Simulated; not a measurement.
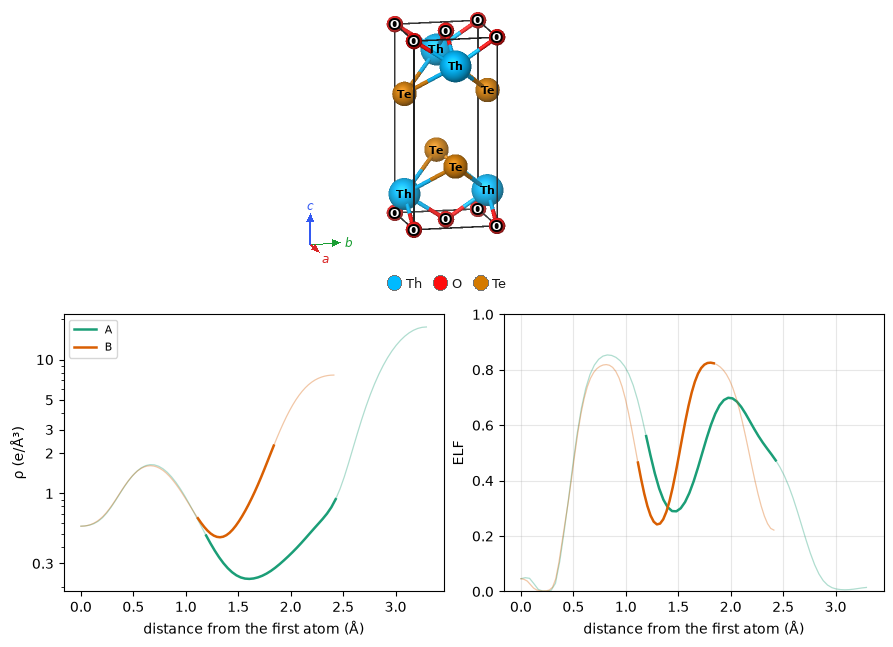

*ThTeO. Valence charge density (pseudo) and electron localisation function along straight lines between neighbouring atoms. Thin, pale parts lie inside the atomic spheres. The structure is drawn too.*

Space group P4/nmm; started from the PbFCl prototype.

The calculation used DFT PBE, spin-orbit coupling, plane waves, PAW.

Core electrons are frozen (PAW), and the valence fields are smoothed inside the atomic spheres.

**Which curve belongs to which contact (Th–O and Th–Te)? The first atom named is at distance zero.**

Curve A: Th–Te (3.29 Å): ρ is about 0.23 e/Å³ halfway; the ELF peaks at about 0.70 in the valence shell of Te, 1.3 Å from its nucleus, and drops to about 0.30 between the two atoms. Curve B: Th–O (2.41 Å): ρ at the midpoint is about 0.53 e/Å³, with its minimum of 0.47 e/Å³ about 1.3 Å from Th; the ELF is about 0.30 at the midpoint (no localised pair shows between them).

Timing: the PBE single point with spin-orbit coupling behind this (6 atoms in its input) took 56 s (wall time) on 4 threads of Arm Neoverse V2, with a peak memory of 1.6 GiB. The host was shared, and the program was a development build.
